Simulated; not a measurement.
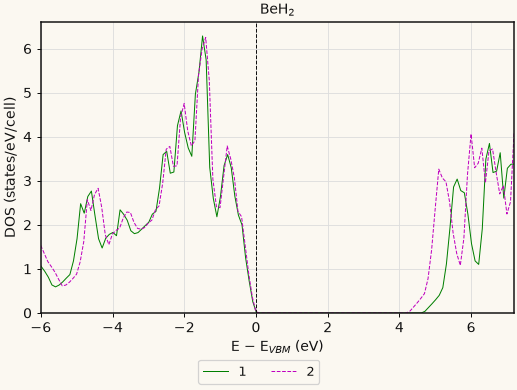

Total densities of states of BeH2, space group P2, 12 atoms in the cell, by two methods on the same cell. Each is counted from its own valence-band top.

### Which curve is which? The methods: PBE, r2SCAN.

1 is r2SCAN; 2 is PBE. r2SCAN gives a gap of 4.62 eV and PBE gives a gap of 4.20 eV.

Settings. r2SCAN: DFT r2SCAN, scalar-relativistic, plane waves, PAW, no spin polarisation, 6×4×6 k mesh, 500 eV cutoff. PBE: DFT PBE, scalar-relativistic, plane waves, PAW, no spin polarisation, 6×4×6 k mesh, 420 eV cutoff, Gaussian smearing of 0.02 eV.

The structure is an invented one, so it need not be a known or stable phase.

Time and hardware: of two timed runs behind this, the shorter needed 72 s of wall time and the longer 2.3 min, on one thread of Arm Neoverse V2. Shared hosts; development build.
